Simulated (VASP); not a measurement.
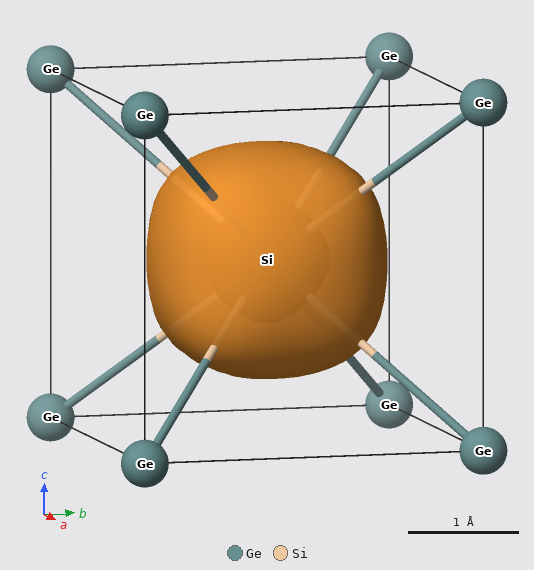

The picture shows: SiGe. Isosurface of the electron localisation function at 0.6 (orange), seen slightly off an axis. Core shells and regions of very low density are left out. Sticks mark near contacts.

Space group Pm-3m; a generated structure, not necessarily the stable one.

All numbers below come from VASP, Kohn-Sham DFT of a periodic cell, PBE-based screened hybrid, VASP PAW PBE potentials, recommended.

Core electrons are frozen (PAW), and the valence fields are smoothed inside the atomic spheres.

```cif
data_structure
_symmetry_space_group_name_H-M 'P 1'
_symmetry_Int_Tables_number 1
_cell_length_a 3.2102
_cell_length_b 3.2102
_cell_length_c 3.2102
_cell_angle_alpha 90.000
_cell_angle_beta 90.000
_cell_angle_gamma 90.000
_cell_volume 33.08
loop_
_atom_site_label
_atom_site_type_symbol
_atom_site_fract_x
_atom_site_fract_y
_atom_site_fract_z
_atom_site_occupancy
Ge1 Ge 0.00000 0.00000 0.00000 1
Si1 Si 0.50000 0.50000 0.50000 1
```

> Identify the bonds, lone pairs and shells in this picture.

The ELF exceeds this value in one region wrapped around Si (its valence shell), counted in one cell of 2 atoms. Any copies at cell faces, edges or corners count once.

Values along some short contacts:
Si–Ge (2.78 Å): the ELF peaks at about 0.75 in the valence shell of Si, 0.8 Å from its nucleus, and drops to about 0.45 between the two atoms.

Time and hardware: the VASP run behind this (2 atoms in its input) took 96 s on one MPI rank of Intel Xeon 6975P-C (Granite Rapids). Launch command: `mpirun -np 1 vasp_std > vasp.out`. The host was shared with other jobs, which can slow a run.
